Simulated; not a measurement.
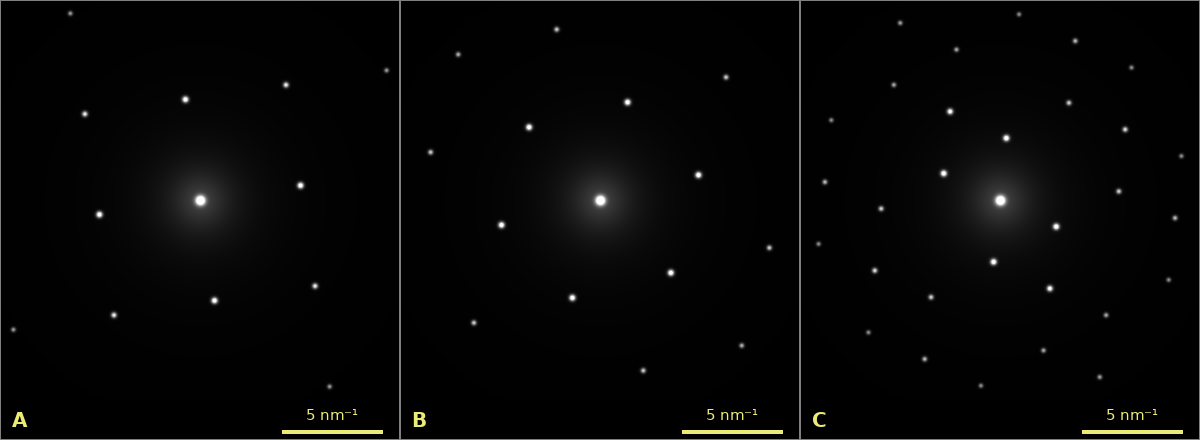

Kinematic zone-axis patterns, calculated for 200 keV electrons with B = 0.5 Å².

All three come from Ti, space group Fd-3m (No. 227), a = 5.57 Å. Structure: coordinates from a relaxation with DFT, r2SCAN, plane waves (500 eV) with PAW, scalar-relativistic; the starting structure was generated, so it need not be a known form of this composition.

Assign the zone axes [001], [110], [111] to A, B and C.

Answer. A is [001]: square net of 2 -2 0 at d = 1.97 Å and 2 2 0 at d = 1.97 Å, at 90.0°. B is [111]: hexagonal net of -2 2 0 at d = 1.97 Å and -2 0 2 at d = 1.97 Å, at 60.0°. C is [110]: centred rectangular net of -1 1 -1 at d = 3.21 Å and -1 1 1 at d = 3.21 Å, at 70.5°.

Time and hardware: the r2SCAN relaxation behind this (2 atoms in its input) needed 32 s (wall time) on one thread of Intel Xeon Platinum 8259CL (Skylake/Cascade Lake). The host was shared, and the program was a development build.
